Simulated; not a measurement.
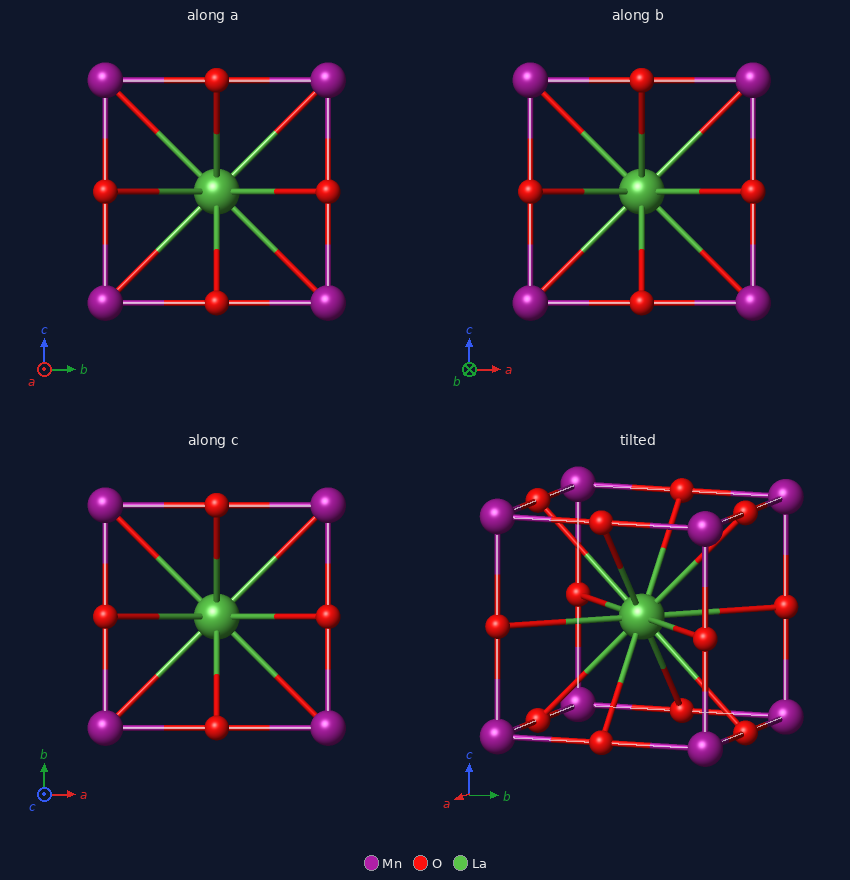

The structure above is drawn in ball-and-stick style and viewed along the a axis, along the b axis, along the c axis and slightly off an axis. The conventional unit cell is drawn as a box.

Lattice parameters: a = 4.048 Å, b = 4.048 Å, c = 4.048 Å, α = 90.00°, β = 90.00°, γ = 90.00°. Put a along x and b in the xy plane.

### Reconstruct the structure as a POSCAR file.

```
Mn O La
1.0
     4.048    0.000    0.000
     0.000    4.048    0.000
     0.000    0.000    4.048
Mn O La
1 3 1
Direct
  0.0000 0.0000 0.0000
  0.5000 0.0000 0.0000
  0.0000 0.5000 0.0000
  0.0000 0.0000 0.5000
  0.5000 0.5000 0.5000
```

The geometry is that of a generated cell, made by putting these elements into a known structure type (the compound may or may not exist in this form), without relaxation. It was the input of a calculation with the program.

At this level of theory the cell isn't at rest (stretched, at -14 GPa), so its distances can differ from those at equilibrium, the more so the softer the solid.

The run behind this (5 atoms in its input) took 35 s on one thread (processor not recorded). The program was a development build.
